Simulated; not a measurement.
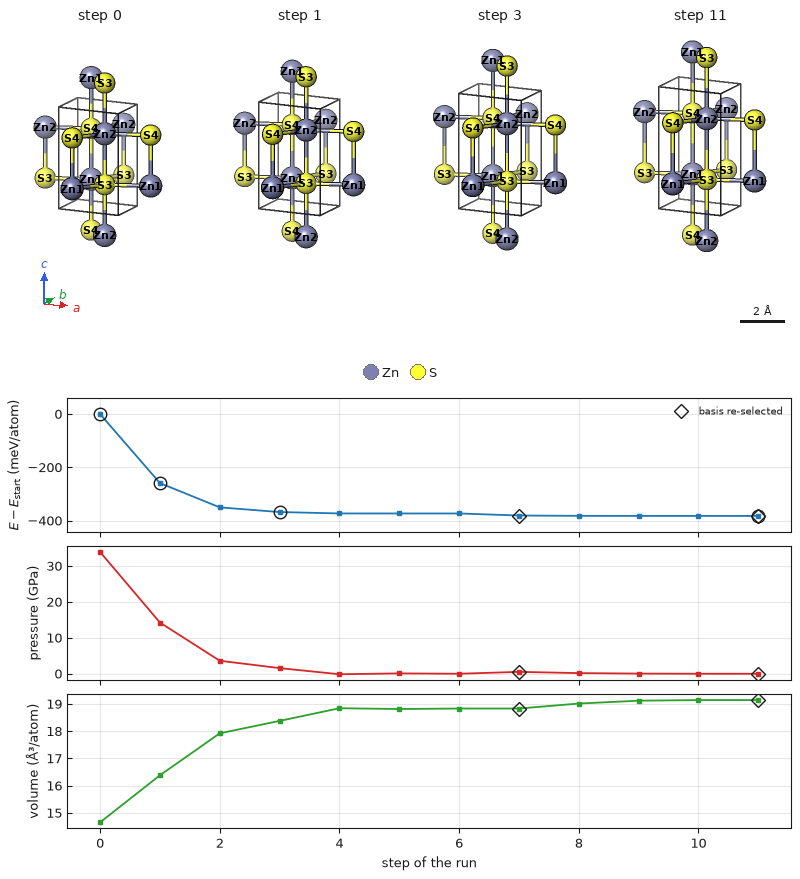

Frames of a relaxation of crystalline ZnS (built on the h-MgO (five-fold) type), marked on the history of the run. The picture is a ball-and-stick view of the cell of the calculation, seen slightly off an axis.

Level of theory: DFT, PBEsol, plane waves, PAW. (plane-wave cutoff 420 eV; k-point mesh 6 × 6 × 4; occupations fermi dirac; smearing width 0.03 eV; no spin polarisation; cell and atoms relaxed; force threshold 0.01 eV/Å; at most 120 steps)

### Describe the path.

The atoms keep their places relative to the cell (all moves are under 0.005 Å). The volume changes by +30.6 %, with a = b 3.783 → 3.947 Å (+4.3 %), c 4.729 → 5.676 Å (+20.0 %). Near-neighbour distances that change, for instance: Zn1–S4 2.364 → 2.838 Å, Zn1–S3 2.184 → 2.279 Å. The space group stays P6_3/mmc (No. 194). After 9 accepted moves (11 points after the start) the energy has fallen by 382 meV per atom. All forces vanish by symmetry, so only the cell relaxes. The pressure goes from 33.90 to −0.01 GPa. The SCF was repeated twice at an unchanged geometry on a basis and grid sized afresh for the cell, which shifted the energy by 7.6 meV per atom at most. From step 0 to 1: volume +11.8 %, energy −259 meV per atom. From step 1 to 3: volume +12.2 %, energy −109 meV per atom. From step 3 to 11: volume +4.2 %, energy −14.6 meV per atom.

```
step  E − E(0), meV/atom  pressure, GPa  volume, Å³/atom                      note
   0                0.00          33.90           14.655                          
   1             -259.09          14.25           16.383                          
   2             -350.20           3.61           17.922                          
   3             -367.76           1.57           18.378                          
   4             -373.04          -0.14           18.843                          
   5             -373.13           0.09           18.814                          
   6             -373.12           0.00           18.832                          
   7             -380.77           0.52           18.832  same geometry, new basis
   8             -382.04           0.18           19.015                          
   9             -382.25           0.04           19.120                          
  10             -382.25           0.00           19.142                          
  11             -382.39          -0.01           19.142  same geometry, new basis
```

Time and hardware: the PBEsol relaxation behind this (4 atoms in its input) took 11 s of wall time on 2 threads of Arm Neoverse V2, with a peak memory of 0.35 GiB. Command: `dft run input.yaml --threads 2 --pin off --max-ram 2211MiB --backend cpu --events-out ev --progress --plain --runs-dir out`. The host was shared, so the time is rough. The program was a development build.
